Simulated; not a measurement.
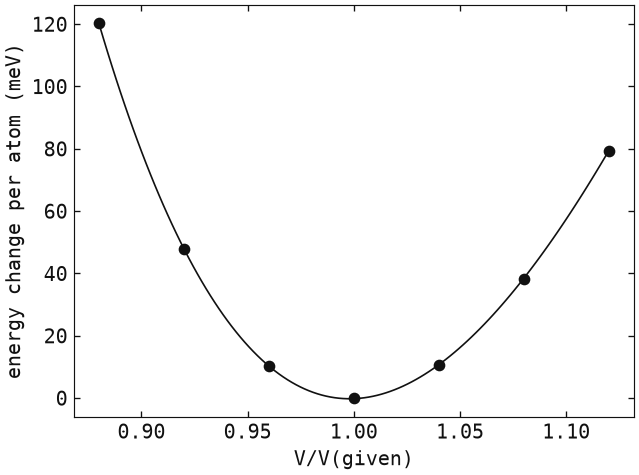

The plot gives the computed energy change per atom against V/V(given).

Method: plane-wave DFT, scalar-relativistic PAW made under PBE with cores redone for the functional, no dispersion; the given relaxed cell is scaled uniformly, energy at zero smearing counts from the unscaled cell, pressure at the given Fermi-Dirac smearing is positive in compression. Level: RPBE, spin-polarised. The state reached is ferromagnetic.

For which of these solids was it computed?
A. Gd, P6_3/mmc (No. 194), 35.4 Å³/atom
B. Ni, Fd-3m (No. 227), 17.2 Å³/atom
C. Co, P6_3/mmc (No. 194), 11.2 Å³/atom

C, Co: energy change per atom from 0 meV to 120 meV, V0 11.16 Å³/atom, B0 192 GPa. The others give: Gd, energy change per atom from 0.00 meV to 57.69 meV, V0 35.32 Å³/atom, B0 31.3 GPa; Ni, energy change per atom from 0.00 meV to 78.30 meV, V0 17.2 Å³/atom, B0 80 GPa.

For Gd, limits of the calculation: open f shell: the state may not be the lowest.

For Ni, limits of the calculation: search for a lower magnetic state is off.

Timing: 21 timed runs behind this (RPBE equation of state; inputs of 2 atoms) took 3.9 to 14 s of wall time each (median 5.6 s), on 2 to 4 threads (processor not recorded). The program was a development build.
